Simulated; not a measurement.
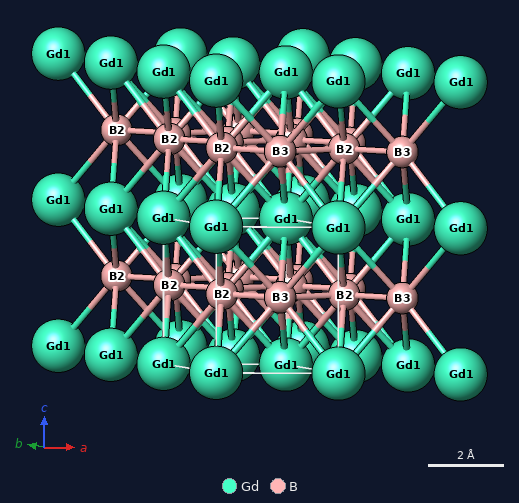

This is solid GdB2 (built on the AlB2 type). Style: ball-and-stick. Shown: the cell of the calculation, repeated 2 × 3 × 2 with one cell outlined, from a free direction.

Computed with DFT PBE, spin-orbit coupling, plane waves, PAW. Set-up: plane-wave cutoff 420 eV; k-point mesh 12 × 12 × 8; occupations gaussian; smearing width 0.05 eV; spin-orbit.

Change: The volume is changed by −3.9 %. The cell's shape and the atoms are relaxed at that volume.

**What does the calculation give for the changed structure?**

Energy change: +9.6 meV per atom. Pressure: 0.2 GPa before, 6.2 GPa after. The absolute magnetisation per cell goes from 7.20 to 7.26 μB (net moment 7.13 and 7.22 μB). Cell: a = b 3.297 → 3.251 Å (−1.4 %), c 3.939 → 3.896 Å (−1.1 %). Volume −3.9 %. No atom moves by more than 0.005 Å relative to the cell. Near-neighbour distances before and after: B–Gd 2.739 → 2.705 Å, B–B 1.904 → 1.877 Å. The space group stays P6/mmm (No. 191).

The changed structure in the same view:

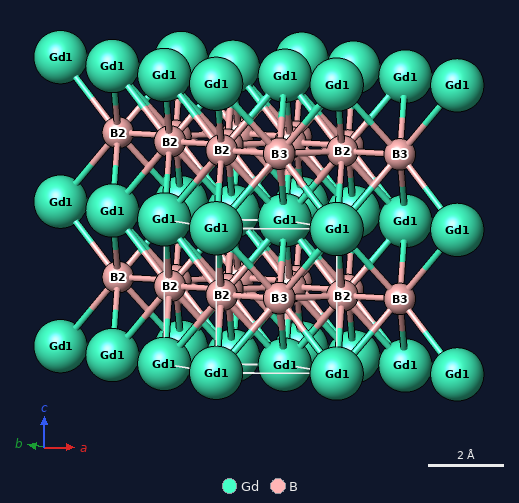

Run times: of two timed runs behind this (PBE fixed-volume relaxation with spin-orbit coupling; inputs of 3 atoms), the shorter needed 46 s of wall time and the longer 52 s, on 4 threads of Arm Neoverse V1. The hosts were shared with other jobs. The program was a development build.
